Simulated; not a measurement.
**Geometry relaxation, with input and output: CoSi (part 1 of 2)**

System: CoSi (Pm-3m, 2 atoms in the cell).
Method: DFT, PBE, PAW with the program's default frozen-core files, scalar-relativistic, no spin polarisation.

The structure was built on a prototype by a generator; it need not be a known phase. Its volume is 0.60 times that of the source entry. It belongs to a series of runs on one base structure; here: CsCl relaxed under pressure, PAW files. Figures and captions count atoms from 1; the log counts them from 0 in places.

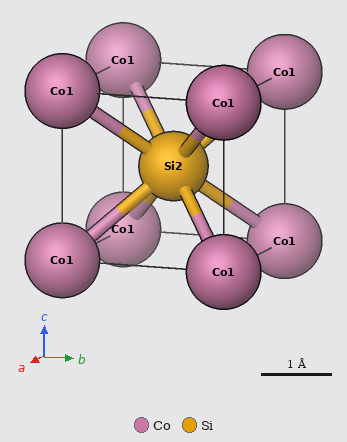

**Figure 1.** The input geometry (ball-and-stick view of the cell of the calculation, seen slightly off an axis; atoms are numbered from 1 in the order of the input). Near neighbours in the crystal (not all of them lie inside the picture): Co has 8 Si at 2.15 Å; Si has 8 Co at 2.15 Å and 6 Si at 2.48 Å.

## Results in brief

- outcome: converged
- space group (tolerance 0.01 Å): Pm-3m (221)
- electrons treated: 21
- free energy: −5759.5699 eV
- Fermi energy: 27.226 eV
- pressure: 209.94 GPa
- final volume: 14.46 Å³
- largest force (length of the vector) at the end: under 0.001 eV/Å
- final cell: a = 2.436 Å, b = 2.436 Å, c = 2.436 Å, α = 90.00°, β = 90.00°, γ = 90.00°
- hardware: 1 thread of Intel Xeon (Sapphire Rapids), 64 GiB of memory available, shared host
- wall time: 11 s
- peak memory: 0.39 GiB

## Notes

The run has no spin polarisation, so a magnetic state may lie lower. The cell was relaxed to the target pressure of the input; what is minimised is then the enthalpy E + pV.

## Input file
```yaml
crystal:
  lattice:
    - [2.4813869459, 0.0, 0.0]
    - [0.0, 2.4813869459, 0.0]
    - [0.0, 0.0, 2.4813869459]
  atoms:
    - { symbol: Co, position: [0.0, 0.0, 0.0] }
    - { symbol: Si, position: [0.5, 0.5, 0.5] }
kpoints:
  mp_grid: { grid: [16, 16, 16] }
scf:
  occupations: { method: fermi_dirac, width: 0.05 }
hamiltonian:
  xc: pbe
  pseudopotentials: { kind: paw }
output:
  forces: true
  stress: true
  eigenvalues: true
  write_density: true
  write_potential: true
  elf: true
  volumetric_format: npy
relax:
  f_tol: 0.005
  max_steps: 40
  cell: { p_target: 210.0, stress_tol: 0.105 }
```

Launched with:
```bash
dft run input.yaml --threads 1 --pin off --max-ram 3584MiB --backend cpu --events-out ev --progress --plain --runs-dir out
```

## The program's output
```
Engine: dft, x86_64-unknown-linux-gnu
Pseudopotentials: kind: paw
Pseudopotential: Co, paw, valence charge 17, recommended cutoff 420 eV (normal), Co.paw
Pseudopotential: Si, paw, valence charge 4, recommended cutoff 420 eV (normal), Si.paw
Functional definition: PBE
  parameter kappa = 0.804
  parameter beta = 0.06672455060314922
  exchange = pbe_x(kappa = kappa, mu = beta*pi^2/3)
  correlation = pbe_c(beta = beta)
Crystal: 2 atoms, lattice volume = 15.279 Å³
Basis set: ecut = 420 eV, 305 PW (Γ), exchange–correlation on 36×36×36 points (8 copies of the dense FFT grid, shifted against one another)
Bands: 15, of which v1, the nominal top of the filled ones, is band 11 counted from 1 (10 counted from 0)
Symmetry: 48 space group operations
Space group: Pm-3m (ITA 221), of the structure as read, at distance tolerance 2.5e-5 Å
k-points: 165 of 4096
Non-local potential: Co, projectors of the file, l = 0: 3, l = 1: 2, l = 2: 3, l = 3: 1
Non-local potential: Si, projectors of the file, l = 0: 2, l = 1: 2, l = 2: 2
PAW form: soft (Blöchl's): semilocal exchange-correlation on the pseudo side does not see the compensation charge
PAW one-centre angular grid: Co, 590 points (default); XC on 64 Gauss nodes
PAW one-centre angular grid: Si, 110 points (default); XC on 64 Gauss nodes
Initial density: superposition of atomic densities (neutral atoms: chi_scale 0, normalization atom), corrected by the library's trained network
Initial wavefunctions: pseudopotential atomic-orbital guess
Functional: x = pbe(κ = 0.804, μ = 0.2195149727645171), c = pbe(β = 0.06672455060314922)
SCF iter   1: F=—  HF=-5760.515684 eV  |F-HF|=—  |Δ(HF+E_count)|=         —  Δρ=1.34e-2  dr2=1.40e-2  ethr=1.77e-3  ⟨swp⟩=5.4  Hψ=12266  notcnv=0
preconditioner: auto → none  [metal: Δε(μ)=0.032 eV  Ē_g=12.636 eV  σ=0.050 eV  W_gap=0.16  n_scr=6 (ndim 8)  ℏωp=34.3 eV  f_vac=0.001  D(μ)=1.18/eV (n_scr^D=18)  sad-step TF]
SCF iter   2: F=—  HF=-5760.511186 eV  |F-HF|=—  |Δ(HF+E_count)|=   4.50e-3  Δρ=7.28e-3  dr2=4.58e-3  ethr=6.65e-5  ⟨swp⟩=1.1  Hψ=3811  notcnv=0
SCF iter   3: F=—  HF=-5760.509346 eV  |F-HF|=—  |Δ(HF+E_count)|=   1.84e-3  Δρ=8.92e-4  dr2=7.97e-5  ethr=2.18e-5  ⟨swp⟩=1.1  Hψ=2461  notcnv=0
SCF iter   4: F=—  HF=-5760.509282 eV  |F-HF|=—  |Δ(HF+E_count)|=   6.41e-5  Δρ=2.78e-4  dr2=4.54e-6  ethr=3.79e-7  ⟨swp⟩=2.4  Hψ=3563  notcnv=0
SCF iter   5: F=—  HF=-5760.509281 eV  |F-HF|=—  |Δ(HF+E_count)|=   1.23e-6  Δρ=7.34e-5  dr2=3.12e-7  ethr=2.16e-8  ⟨swp⟩=1.9  Hψ=3232  notcnv=0
SCF iter   6: F=-5760.509281 eV  HF=-5760.509281 eV  |F-HF|=4.00e-9  |Δ(HF+E_count)|=   7.35e-8  Δρ=8.30e-6  dr2=4.62e-9  ethr=4.76e-10  ⟨swp⟩=8.7  Hψ=15203  notcnv=0
SCF 1 converged in 6 iterations: F = -5760.509281 eV  dr2 = 4.62e-9
  greatest PAW one-centre occupation: 1.001 electrons in one spin orbital (limit 2), on the Co atom at site 0 (counted from 0), in its partial waves of l = 1
relax step   1: F+E_penalty+E_count = -5760.50928085 eV  Δ(F+E_penalty+E_count) = +0.000e0 eV  max|allowed force component| = 1.150e-31 eV/Å  Δτ_max = 0.0000 Å  P = +159.563 GPa  Ω = 15.279 Å³  (6 SCF iters, dr2 threshold 1.00e-7 eV, accepted)
Crystal: 2 atoms, lattice volume = 14.602 Å³
Basis set: ecut = 420 eV, 257 PW (Γ), exchange–correlation on 36×36×36 points (8 copies of the dense FFT grid, shifted against one another)
Initial density: handed on by an earlier stage of this run
Initial wavefunctions: those handed on with the density
iter 1 solved again at ethr=7.20e-6 eV; its pass at ethr=3.10e-3 eV (dr2=1.51e-3 eV) is discarded
SCF iter   1: F=—  HF=-5759.753211 eV  |F-HF|=—  |Δ(HF+E_count)|=         —  Δρ=4.09e-3  dr2=1.54e-3  ethr=7.20e-6  ⟨swp⟩=1.0  Hψ=15513  notcnv=0
preconditioner: auto → none  [metal: Δε(μ)=0.017 eV  Ē_g=13.122 eV  σ=0.050 eV  W_gap=0.08  n_scr=6 (ndim 8)  ℏωp=35.0 eV  f_vac=0.000  D(μ)=1.14/eV (n_scr^D=18)]
SCF iter   2: F=—  HF=-5759.753002 eV  |F-HF|=—  |Δ(HF+E_count)|=   2.10e-4  Δρ=1.80e-3  dr2=1.79e-4  ethr=7.20e-6  ⟨swp⟩=2.0  Hψ=3543  notcnv=0
SCF iter   3: F=—  HF=-5759.753259 eV  |F-HF|=—  |Δ(HF+E_count)|=   2.57e-4  Δρ=2.47e-4  dr2=3.77e-6  ethr=8.54e-7  ⟨swp⟩=2.0  Hψ=4232  notcnv=0
SCF iter   4: F=—  HF=-5759.753232 eV  |F-HF|=—  |Δ(HF+E_count)|=   2.70e-5  Δρ=1.78e-4  dr2=2.36e-6  ethr=1.79e-8  ⟨swp⟩=2.0  Hψ=4215  notcnv=0
iter 5 did not close the SCF: its close was put off for the readings that it lacked (scf_convergence_deferred on its scf_iter line)
SCF iter   5: F=-5759.753231 eV  HF=-5759.753231 eV  |F-HF|=2.59e-9  |Δ(HF+E_count)|=   4.28e-7  Δρ=4.85e-6  dr2=1.57e-9  ethr=1.12e-8  ⟨swp⟩=2.4  Hψ=3572  notcnv=0
SCF iter   6: F=-5759.753231 eV  HF=-5759.753231 eV  |F-HF|=3.46e-11  |Δ(HF+E_count)|=   1.32e-9  Δρ=1.14e-6  dr2=5.60e-11  ethr=7.47e-12  ⟨swp⟩=5.6  Hψ=14398  notcnv=0
SCF 2 converged in 6 iterations: F = -5759.753231 eV  dr2 = 5.60e-11
  greatest PAW one-centre occupation: 1.002 electrons in one spin orbital (limit 2), on the Co atom at site 0 (counted from 0), in its partial waves of l = 1
relax step   2: F+E_penalty+E_count = -5759.75323118 eV  Δ(F+E_penalty+E_count) = +7.560e-1 eV  max|allowed force component| = 4.602e-31 eV/Å  Δτ_max = 0.0000 Å  P = +200.317 GPa  Ω = 14.602 Å³  energy of the carried Pulay correction = +7.252e-4 eV  (6 SCF iters, dr2 threshold 2.00e-7 eV, accepted)
Crystal: 2 atoms, lattice volume = 14.450 Å³
iter 1 solved again at ethr=3.26e-7 eV; its pass at ethr=3.10e-3 eV (dr2=6.85e-5 eV) is discarded
SCF iter   1: F=—  HF=-5759.558568 eV  |F-HF|=—  |Δ(HF+E_count)|=         —  Δρ=9.49e-4  dr2=6.89e-5  ethr=3.26e-7  ⟨swp⟩=2.0  Hψ=15490  notcnv=0
preconditioner: auto → none  [metal: Δε(μ)=0.020 eV  Ē_g=13.246 eV  σ=0.050 eV  W_gap=0.10  n_scr=6 (ndim 8)  ℏωp=35.2 eV  f_vac=0.000  D(μ)=1.11/eV (n_scr^D=18)]
SCF iter   2: F=—  HF=-5759.558528 eV  |F-HF|=—  |Δ(HF+E_count)|=   3.94e-5  Δρ=4.50e-4  dr2=1.02e-5  ethr=3.26e-7  ⟨swp⟩=2.0  Hψ=3546  notcnv=0
SCF iter   3: F=—  HF=-5759.558546 eV  |F-HF|=—  |Δ(HF+E_count)|=   1.78e-5  Δρ=7.54e-5  dr2=4.56e-7  ethr=4.88e-8  ⟨swp⟩=2.0  Hψ=4216  notcnv=0
iter 4 did not close the SCF: its close was put off for the readings that it lacked (scf_convergence_deferred on its scf_iter line)
SCF iter   4: F=-5759.558546 eV  HF=-5759.558546 eV  |F-HF|=4.25e-9  |Δ(HF+E_count)|=   1.13e-7  Δρ=4.17e-6  dr2=5.82e-10  ethr=2.17e-9  ⟨swp⟩=2.0  Hψ=2640  notcnv=0
iter 5 did not close the SCF: its close was put off for the readings that it lacked (scf_convergence_deferred on its scf_iter line)
SCF iter   5: F=-5759.558546 eV  HF=-5759.558546 eV  |F-HF|=4.57e-10  |Δ(HF+E_count)|=  2.73e-10  Δρ=3.03e-6  dr2=7.40e-10  ethr=2.77e-12  ⟨swp⟩=2.4  Hψ=4380  notcnv=0
SCF iter   6: F=-5759.558546 eV  HF=-5759.558546 eV  |F-HF|=3.64e-12  |Δ(HF+E_count)|=  7.64e-11  Δρ=1.01e-7  dr2=5.38e-13  ethr=2.77e-12  ⟨swp⟩=4.7  Hψ=11833  notcnv=0
SCF 3 converged in 6 iterations: F = -5759.558546 eV  dr2 = 5.38e-13
relax step   3: F+E_penalty+E_count = -5759.55854628 eV  Δ(F+E_penalty+E_count) = +1.947e-1 eV  max|allowed force component| = 2.630e-31 eV/Å  Δτ_max = 0.0000 Å  P = +210.631 GPa  Ω = 14.450 Å³  energy of the carried Pulay correction = +8.927e-4 eV  (6 SCF iters, dr2 threshold 2.00e-7 eV, accepted)
Crystal: 2 atoms, lattice volume = 14.460 Å³
iter 1 solved again at ethr=1.12e-9 eV; its pass at ethr=3.10e-3 eV (dr2=2.35e-7 eV) is discarded
SCF iter   1: F=—  HF=-5759.570650 eV  |F-HF|=—  |Δ(HF+E_count)|=         —  Δρ=5.76e-5  dr2=2.33e-7  ethr=1.12e-9  ⟨swp⟩=2.1  Hψ=15027  notcnv=0
preconditioner: auto → none  [metal: Δε(μ)=0.021 eV  Ē_g=13.239 eV  σ=0.050 eV  W_gap=0.10  n_scr=6 (ndim 8)  ℏωp=35.2 eV  f_vac=0.000  D(μ)=1.11/eV (n_scr^D=18)]
iter 2 did not close the SCF: its close was put off for the readings that it lacked (scf_convergence_deferred on its scf_iter line)
SCF iter   2: F=-5759.570615 eV  HF=-5759.570615 eV  |F-HF|=2.27e-8  |Δ(HF+E_count)|=   3.55e-5  Δρ=2.77e-5  dr2=4.11e-8  ethr=1.11e-9  ⟨swp⟩=2.0  Hψ=3551  notcnv=0
iter 3 did not close the SCF: its close was put off for the readings that it lacked (scf_convergence_deferred on its scf_iter line)
SCF iter   3: F=-5759.570615 eV  HF=-5759.570615 eV  |F-HF|=1.93e-9  |Δ(HF+E_count)|=   6.72e-8  Δρ=7.99e-6  dr2=5.38e-9  ethr=1.96e-10  ⟨swp⟩=2.0  Hψ=4216  notcnv=0
iter 4 did not close the SCF: its close was put off for the readings that it lacked (scf_convergence_deferred on its scf_iter line)
SCF iter   4: F=-5759.570615 eV  HF=-5759.570615 eV  |F-HF|=1.47e-9  |Δ(HF+E_count)|=  9.09e-13  Δρ=3.81e-6  dr2=1.02e-9  ethr=2.56e-11  ⟨swp⟩=2.4  Hψ=3652  notcnv=0
iter 5 did not close the SCF: its close was put off for the readings that it lacked (scf_convergence_deferred on its scf_iter line)
SCF iter   5: F=-5759.570615 eV  HF=-5759.570615 eV  |F-HF|=5.46e-12  |Δ(HF+E_count)|=  2.72e-10  Δρ=2.30e-7  dr2=3.14e-12  ethr=4.88e-12  ⟨swp⟩=2.6  Hψ=3777  notcnv=0
SCF iter   6: F=-5759.570615 eV  HF=-5759.570615 eV  |F-HF|=2.73e-12  |Δ(HF+E_count)|=    0.00e0  Δρ=3.30e-8  dr2=3.10e-14  ethr=1.00e-12  ⟨swp⟩=4.0  Hψ=9911  notcnv=0
SCF 4 converged in 6 iterations: F = -5759.570615 eV  dr2 = 3.10e-14
relax step   4: F+E_penalty+E_count = -5759.57061497 eV  Δ(F+E_penalty+E_count) = -1.207e-2 eV  max|allowed force component| = 1.315e-31 eV/Å  Δτ_max = 0.0000 Å  P = +209.993 GPa  Ω = 14.460 Å³  energy of the carried Pulay correction = +8.825e-4 eV  (6 SCF iters, dr2 threshold 2.00e-7 eV, accepted)
Initial wavefunctions: pseudopotential atomic-orbital guess (no wavefunctions were taken with the density)
iter 1 solved again at ethr=1.31e-7 eV; its pass at ethr=3.10e-3 eV (dr2=2.76e-5 eV) is discarded
SCF iter   1: F=—  HF=-5759.569944 eV  |F-HF|=—  |Δ(HF+E_count)|=         —  Δρ=3.43e-4  dr2=2.17e-6  ethr=1.31e-7  ⟨swp⟩=3.0  Hψ=19120  notcnv=0
SCF iter   2: F=—  HF=-5759.569909 eV  |F-HF|=—  |Δ(HF+E_count)|=   3.54e-5  Δρ=1.60e-4  dr2=4.36e-7  ethr=1.03e-8  ⟨swp⟩=1.0  Hψ=2477  notcnv=0
SCF iter   3: F=—  HF=-5759.569908 eV  |F-HF|=—  |Δ(HF+E_count)|=   6.71e-8  Δρ=4.32e-6  dr2=9.96e-10  ethr=2.07e-9  ⟨swp⟩=2.0  Hψ=2650  notcnv=0
iter 4 did not close the SCF: its close was put off for the readings that it lacked (scf_convergence_deferred on its scf_iter line)
SCF iter   4: F=-5759.569908 eV  HF=-5759.569908 eV  |F-HF|=1.18e-11  |Δ(HF+E_count)|=  2.57e-10  Δρ=1.06e-6  dr2=3.24e-11  ethr=4.74e-12  ⟨swp⟩=2.2  Hψ=3832  notcnv=0
iter 5 did not close the SCF: its close was put off for the readings that it lacked (scf_convergence_deferred on its scf_iter line)
SCF iter   5: F=-5759.569908 eV  HF=-5759.569908 eV  |F-HF|=5.46e-12  |Δ(HF+E_count)|=  3.37e-11  Δρ=2.94e-7  dr2=7.10e-12  ethr=1.00e-12  ⟨swp⟩=1.0  Hψ=2475  notcnv=0
SCF iter   6: F=-5759.569908 eV  HF=-5759.569908 eV  |F-HF|=1.82e-12  |Δ(HF+E_count)|=  1.82e-12  Δρ=6.50e-8  dr2=2.77e-13  ethr=1.00e-12  ⟨swp⟩=4.4  Hψ=10504  notcnv=0
SCF 5 converged in 6 iterations: F = -5759.569908 eV  dr2 = 2.77e-13
relax step   5: F+E_penalty+E_count = -5759.56990849 eV  Δ(F+E_penalty+E_count) = +7.065e-4 eV  max|allowed force component| = 1.479e-31 eV/Å  Δτ_max = 0.0000 Å  P = +209.943 GPa  Ω = 14.460 Å³  stress off target by 5.73e-2 GPa  SCF on the basis re-selected at this cell (its energy is not comparable with the rows above)  (6 SCF iters)
```

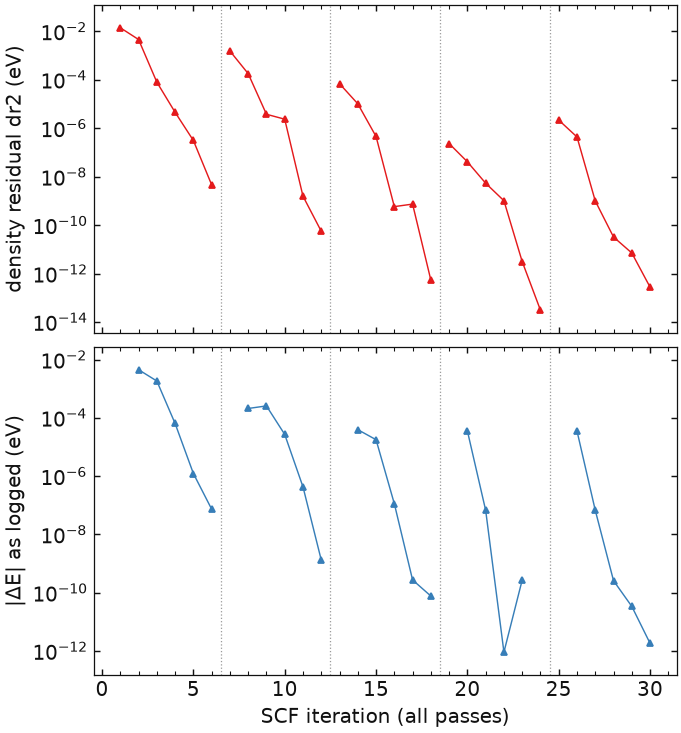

**Figure 2.** Convergence of the self-consistent field: density residual dr2 and size of the energy change against the SCF iteration. The dotted lines part the SCF passes of the relaxation: geometry steps, rejected trials and re-solves on a re-selected basis. The 5 passes take 6 iterations each, 30 in all.
